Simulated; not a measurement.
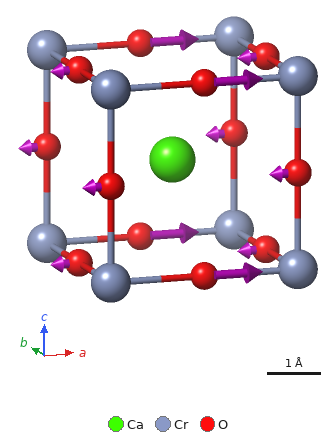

One vibrational mode of solid CaCrO3 (a generated structure) at the zone centre. The purple arrows are the displacements of the atoms (eigenvector over the root of the mass), of arbitrary overall length and sign. A ball-and-stick model of the cell of the calculation, seen slightly off an axis. Only the shorter bonds are drawn.

These are results of DFT PBE, scalar-relativistic, plane waves, PAW, not measurements.

Input
```yaml
crystal:
  lattice:
    - [3.780565459, 0.0, 0.0]
    - [0.0, 3.780565459, 0.0]
    - [0.0, 0.0, 3.780565459]
  atoms:
    - { symbol: Ca, position: [0.5, 0.5, 0.5] }
    - { symbol: Cr, position: [0.0, 0.0, 0.0], spin: 1.7 }
    - { symbol: O, position: [0.5, 0.0, 0.0] }
    - { symbol: O, position: [0.0, 0.5, 0.0] }
    - { symbol: O, position: [0.0, 0.0, 0.5] }
basis:
  ecutwfc: 420
kpoints:
  mp_grid: { grid: [10, 10, 10] }
hamiltonian:
  xc: pbe
scf:
  occupations: { method: gaussian, width: 0.2 }
output:
  eigenvalues: true
  populations: true
magnetization:
  spin_polarized: true
phonons:
  method: dfpt
  eigenvectors: true
```

Command:
```bash
dft run input.yaml --threads 1 --pin off --max-ram 2048MiB --backend cpu --events-out ev --progress --plain --runs-dir out
```

The frequencies depend somewhat on the k-mesh and the smearing.

### Give the symmetry, activity and frequency of this mode.

This is the T₁u mode (triply degenerate; one member of the set is drawn) at 69.3 meV, the highest optical level, infrared-active by symmetry. The Ca atoms hardly move; it stretches short Cr–O bonds (1.89 Å); the kinetic energy is shared as O 99 %, Cr 1 %. In this calculation the crystal has no gap, so free carriers would screen its infrared response.

The PBE phonon run behind this took 6.3 min of wall time on one thread of AMD EPYC 7R43 (Zen 3), with a peak memory of 1.5 GiB. The host was shared, so the time is rough. The program was a development build.
